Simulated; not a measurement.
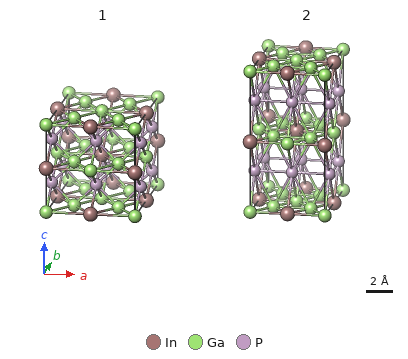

Two geometries of crystalline InGa3P2 (a generated structure, set up in Fmmm) (coarse preliminary run), drawn at one scale. One is the start of a relaxation, the other its converged end. Style: ball-and-stick. Shown: the conventional cell (4 times the calculation's cell), slightly off an axis. Lengths and directions refer to the drawn axes.

All numbers below come from DFT PBE, scalar-relativistic, plane waves, PAW. Set-up: plane-wave cutoff 420 eV; k-point mesh 4 × 4 × 4; occupations gaussian; smearing width 0.1 eV; no spin polarisation; cell and atoms relaxed; force threshold 0.04 eV/Å; at most 70 steps.

### Which of the two is the end point?

Structure 1 is the relaxed one. No atom moves by more than 0.005 Å relative to the cell. Cell: a 5.979 → 7.111 Å (+18.9 %), b 7.931 → 9.885 Å (+24.6 %), c 11.460 → 7.118 Å (−37.9 %). Volume −7.9 %. Among the contacts that change: Ga–P 3.231 → 2.515 Å, Ga–Ga 2.989 → 3.555 Å, Ga–In 2.989 → 3.555 Å, P–P 2.989 → 3.555 Å. Among the angles between lasting bonds that change: Ga–In–Ga 106.0° → 108.5°, Ga–In–Ga 74.0° → 71.5°, Ga–Ga–Ga 74.0° → 71.5°. The space group stays Fmmm (No. 69). After 15 accepted moves (17 points after the start) the energy has fallen by 751 meV per atom. All forces vanish by symmetry, so only the cell relaxes. The pressure goes from 4.41 to 0.06 GPa. At 2 points the geometry stayed and the basis and grid were re-selected for the new cell (energy shift of 22.0 meV per atom at most each time).

The PBE cell relaxation behind this (6 atoms in its input) took 2.2 min of wall time on one thread of Arm Neoverse V2, with a peak memory of 0.45 GiB. The command was `dft run input.yaml --threads 1 --pin off --max-ram 2560MiB --backend cpu --events-out ev --progress --plain --runs-dir out`. The host was shared, so the time is rough. The program was a development build.
